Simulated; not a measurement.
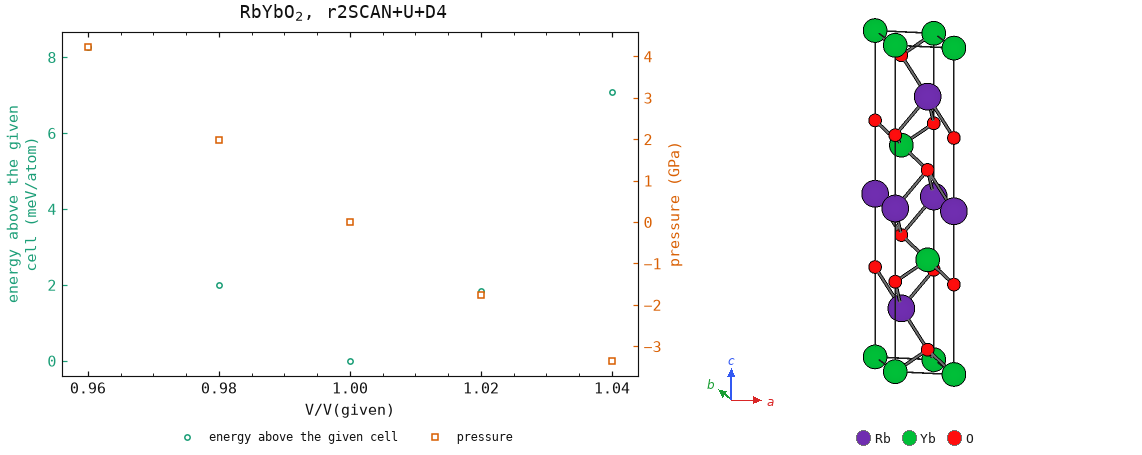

Caption: Energy above the given cell and pressure against V/V(given) for RbYbO₂, space group R-3m (No. 166) (cell built by us, not taken from a database). The conventional cell is drawn beside the plot.

V(given) is 16.27 Å³/atom.

The energy above the given cell is 8.26 meV/atom at V/V(given) 0.96 and 7.09 meV/atom at 1.04; the lowest computed point is at V/V(given) 1.00 (0.00 meV/atom), and no other minimum shows among the points. The pressure falls from 4.22 GPa at V/V(given) 0.96 to −3.35 GPa at 1.04, and changes sign near 1.00. The bulk modulus is 94 GPa. The bulk modulus pressure slope is 4.72. The gap on the k mesh is 2.65 eV.

Method: plane-wave density functional theory, PAW datasets, Gaussian smearing 0.05 eV: equation of state, the given zero-pressure cell scaled in volume with shape and atoms relaxed (as far as symmetry leaves them free). Level: r2SCAN with D4, collinear spin. Hubbard U_eff: Yb 4 eV. The state reached is ferromagnetic.

```tsv
setting	value
exact exchange fraction	0
fraction rule	fixed
exchange screening	0 1/Å
wave cutoff	500 eV
k mesh	8×8×8
```

Cell as given: a = 6.748 Å, b = 6.748 Å, c = 6.748 Å, α = 29.29°, β = 29.29°, γ = 29.29°; 4 atoms.

Caveats: no spin-orbit coupling, which matters for these elements; state of the open shells carried from another run.

Cost: 5 of the runs behind this (inputs of 4 atoms) needed 64 to 68 s of wall time each (median 65 s), on 4 threads of Arm Neoverse V1. Launch command: `dft run input.yaml --threads 4 --pin off --max-ram 6144MiB --backend cpu --events-out ev --progress --plain --runs-dir out`. The hosts were shared with other jobs. The program was a development build.
